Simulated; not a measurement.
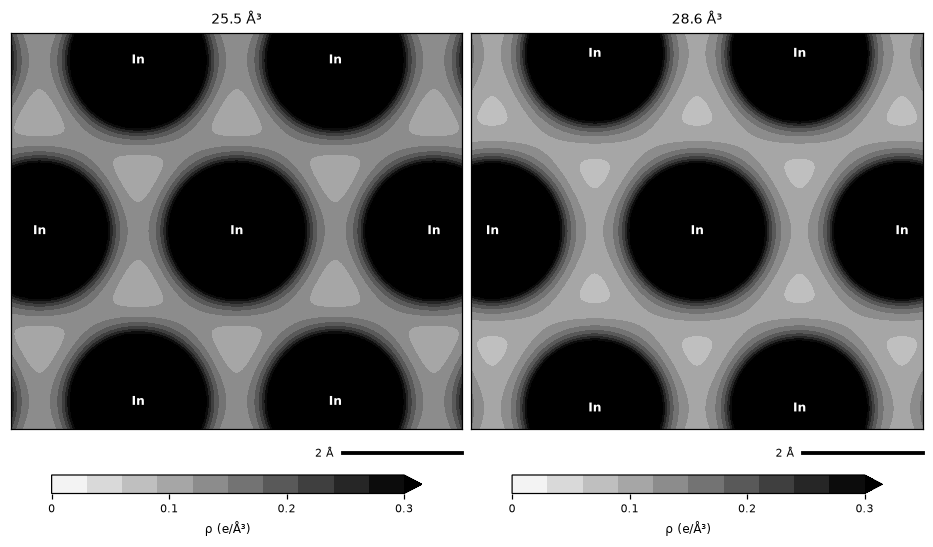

In. The valence electron density of cells scaled evenly to different volumes (given per atom above each panel), on the (111) plane of each (indices in the axes of the cell below), at one length scale and on one colour scale.

A generated structure, not necessarily the stable one; computed without spin polarisation.

The calculation used DFT, PBEsol, plane waves (420 eV) with PAW, scalar-relativistic.

The density is the valence pseudo-density of a PAW calculation; it isn't the true density close to the nuclei.

The largest cell:

```cif
data_structure
_symmetry_space_group_name_H-M 'P 1'
_symmetry_Int_Tables_number 1
_cell_length_a 3.4326
_cell_length_b 3.4326
_cell_length_c 3.4326
_cell_angle_alpha 60.000
_cell_angle_beta 60.000
_cell_angle_gamma 60.000
_cell_volume 28.60
loop_
_atom_site_label
_atom_site_type_symbol
_atom_site_fract_x
_atom_site_fract_y
_atom_site_fract_z
_atom_site_occupancy
In1 In 0.00000 0.00000 0.00000 1
```

| volume (Å³/atom) | In–In contact in the plane (Å) | ρ at its midpoint (e/Å³) | pressure (GPa) | 
| --- | --- | --- | --- |
| 25.53 | 3.305 | 0.136 | 0.1 | 
| 26.56 | 3.349 | ? | ? | 
| 28.60 | 3.433 | 0.112 | −3.7 | 

> What values belong in the row with question marks?

Over the known rows ln ρ falls by 1.52 per Å of In–In distance (the line through the two), which gives 0.127 e/Å³ at 3.349 Å; the calculation gives 0.127 e/Å³. For the pressure, a straight line in volume between the neighbouring rows gives −1.2 GPa; the calculation gives −1.5, lower because pressure rises ever faster on compression.

Cost: 3 timed runs behind this (PBEsol equation of state) took 1.1 to 1.2 s of wall time each, on 2 threads of Arm Neoverse V1. The hosts were shared with other jobs. The program was a development build.
